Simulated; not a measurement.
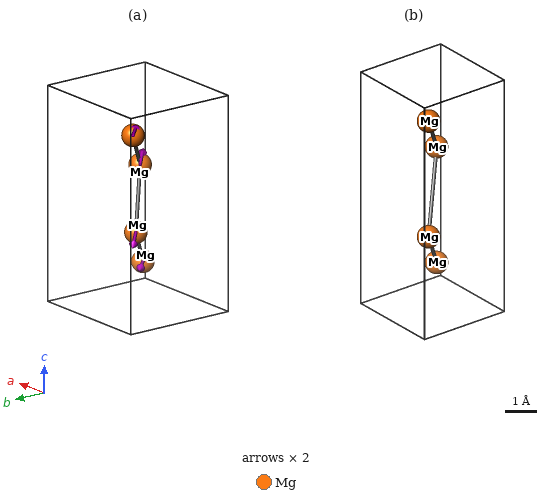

The structure of a crystal of Mg (built on the iodine_64 type) (coarse preliminary run) before (left) and after (right) a relaxation, at one scale. The purple arrows give the displacements (the part carried along by the change of the cell is left out), 2 times their true length.

A ball-and-stick model of the cell of the calculation, seen from a free direction.

Case: iodine type (Cmce, No. 64).

All numbers below come from DFT PBEsol, scalar-relativistic, plane waves, PAW.

Input file:
```yaml
crystal:
  lattice:
    - [2.9767141551, -1.967380341, 0.0]
    - [2.9767141551, 1.967380341, 0.0]
    - [0.0, 0.0, 8.0254347173]
  atoms:
    - { symbol: Mg, position: [0.85, 0.15, 0.117] }
    - { symbol: Mg, position: [0.65, 0.35, 0.617] }
    - { symbol: Mg, position: [0.15, 0.85, 0.883] }
    - { symbol: Mg, position: [0.35, 0.65, 0.383] }
basis:
  ecutwfc: 420
kpoints:
  mp_grid: { grid: [6, 6, 2] }
hamiltonian:
  xc: pbesol
scf:
  occupations: { method: gaussian, width: 0.1 }
  lower_state_search: "off"
output:
  forces: true
  stress: true
  eigenvalues: true
relax:
  adjacent_minimum: "off"
  f_tol: 0.04
  max_steps: 70
  cell: { stress_tol: 0.4 }
```

Describe what moved and what it gained.

The largest moves relative to the cell, 0.45 Å, are those of Mg1, Mg2, Mg3 and Mg4. Mg2 goes roughly along [1 −1 0]. The volume changes by −3.6 %, with a = b 3.568 → 3.250 Å (−8.9 %), c 8.025 → 8.596 Å (+7.1 %), γ 66.9° → 86.7°. Among the contacts that change: Mg1–Mg3 2.218 → 3.096 Å, Mg1–Mg4 3.663 → 3.194 Å, Mg1–Mg3 (another image) 3.606 → 3.195 Å, Mg1–Mg1 3.568 → 3.250 Å. Bond angles that change, for instance: Mg3–Mg1–Mg4 105.2° → 87.9°, Mg3–Mg1–Mg4 167.0° → 180.0°, Mg3–Mg1–Mg4 169.5° → 179.9°. The space group (tolerance 0.01 Å) goes from Cmce (No. 64) to Fmmm (No. 69). The energy falls by 738 meV per atom in 7 accepted moves (8 points after the start). The largest force component goes from 2.7 to 0.0026 eV/Å. Pressure: 6.58 GPa at the start and −0.06 GPa at the end. The SCF was repeated once at an unchanged geometry on a basis and grid sized afresh for the cell, which shifted the energy by 0.5 meV per atom at most. The run took roughly 24 core-seconds on a shared host.

Limits of the set-up: the k-point mesh may be coarse for a cell with partly filled bands.
